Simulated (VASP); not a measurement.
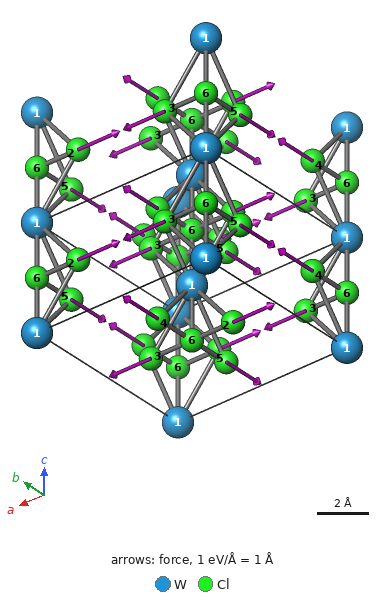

Starting geometry of crystalline WCl5 (a generated structure, set up in I4/mmm) with the computed forces as purple arrows. A ball-and-stick model of the conventional cell (2 times the calculation's cell), repeated 1 × 1 × 2 with one cell outlined, seen from a free direction. Lengths and directions refer to the drawn axes.

The run lets cell and atoms move.

All numbers below come from Kohn-Sham DFT of a periodic cell, PBE, VASP PAW PBE potentials, recommended (VASP).

Input file:
```
SYSTEM = WCl5
PREC     = Normal         ! precision mode
ENCUT    = 520            ! plane-wave cutoff, eV
EDIFF    = 1E-4           ! SCF threshold, eV
ISMEAR   = 0              ! smearing method
SIGMA    = 0.15           ! smearing width, eV
LREAL    = .False.        ! projectors in reciprocal space
LASPH    = .True.         ! aspherical terms in the spheres
NELM     = 60             ! most SCF steps
ALGO     = Fast           ! electronic algorithm
ISIF     = 3              ! what is computed and relaxed
LWAVE    = .False.        ! write WAVECAR
LCHARG   = .False.        ! write CHGCAR
GGA      = PE             ! functional
IBRION   = 2              ! ionic algorithm
NSW      = 24             ! ionic steps
EDIFFG   = -0.08          ! ionic threshold
```

Command:
```bash
cat potpaw_PBE.64/W_sv/POTCAR potpaw_PBE.64/Cl/POTCAR > POTCAR
mpirun -np 1 vasp_std > vasp.out
```

What follows when this structure is relaxed?

It isn't relaxed: the largest force vector, on Cl atoms, is 2.19 eV/Å. The atoms end up moving mostly along the starting forces (cosine between the two patterns 1.00). Over 7 geometry steps the energy falls by 594 meV per atom. The largest force component goes from 2.2 to 0.06 eV/Å. Pressure: 4.48 GPa at the start and −0.17 GPa at the end. The largest moves relative to the cell, 0.25 Å, are those of Cl2, Cl3, Cl4 and Cl5. Cl5 goes along −b. W stays in place. The drawn cell changes as follows: a = b 8.739 → 9.897 Å (+13.2 %), c 5.153 → 4.251 Å (−17.5 %); the volume changes by +5.8 %. Among the contacts that change: Cl2–Cl6 2.124 → 2.657 Å, W1–Cl6 2.576 → 2.126 Å, W1–Cl2 3.339 → 3.402 Å. The space group stays I4/mmm (No. 139).

Time and hardware: the PBE cell relaxation behind this (6 atoms in its input) needed 4.4 min (wall time) on one MPI rank of Intel Xeon Platinum 8559C (Emerald Rapids). The host was shared with other jobs.
